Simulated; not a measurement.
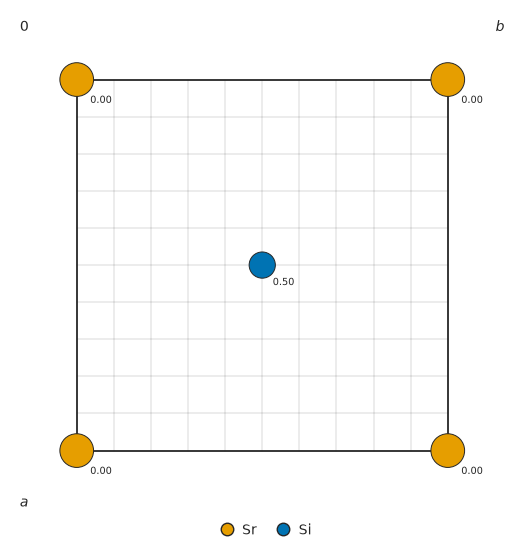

Plan of a unit cell projected along c (a down the page, b across); the numbers are heights as fractions of c, and atoms on the cell's edges are repeated. The grid marks tenths of a and b. Source: the input geometry of an electronic-structure calculation (not necessarily at equilibrium); the starting structure was generated, so it need not be a known form of this composition. The drawing is computed from the coordinates (standard cell, symmetry found to 0.002 Å).

a = 3.811 Å, b = 3.811 Å, c = 3.811 Å, α = 90.00°, β = 90.00°, γ = 90.00°.

What does the cell contain?

1 Sr, 1 Si: SrSi, Z = 1.

Which space group?

Pm-3m (No. 221), primitive cubic.

Give the independent sites, coordinates to two places.

```csv
atom,site,symmetry,x,y,z
Sr,1a,m-3m,0.00,0.00,0.00
Si,1b,m-3m,0.50,0.50,0.50
```

Timing: the r2SCAN single point behind this (2 atoms in its input) needed 28 s of wall time on 2 threads of Arm Neoverse N1, with a peak memory of 0.52 GiB. The host was shared, so the time is rough. The program was a development build.
